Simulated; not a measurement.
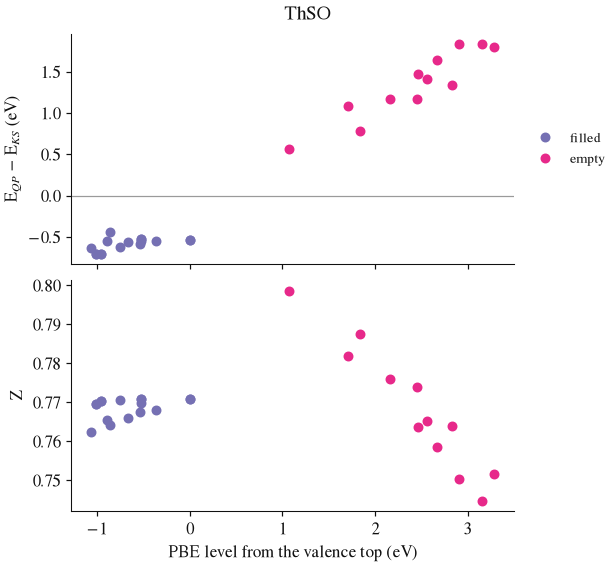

Quasiparticle corrections against the Kohn-Sham levels, at the k points for which they were computed, with the renormalisation factor Z below.

The material is ThSO, space group P4/nmm (No. 129), 6 atoms in the cell, PbFCl type.

G0W0 on DFT PBE, scalar-relativistic, plane waves, PAW, contour deformation, no spin polarisation, 4×4×2 k mesh.

Q: By how much does GW open the gap?

A: The gap on the mesh goes from 1.07 eV in PBE to 2.17 eV, an opening of 1.10 eV.

Q: What is Z at the band edges?

A: Z is 0.77 at the valence top and 0.80 at the conduction bottom.

These values hold for 397 empty bands and a screening cutoff of 140 eV on this mesh, not for the basis limit. Spin-orbit coupling is left out, which matters for Th.

Time and hardware: the run behind this (6 atoms in its input) needed 88 s on 8 threads of Arm Neoverse V1, with a peak memory of 2.5 GiB. The host was shared with other jobs. The program was a development build.
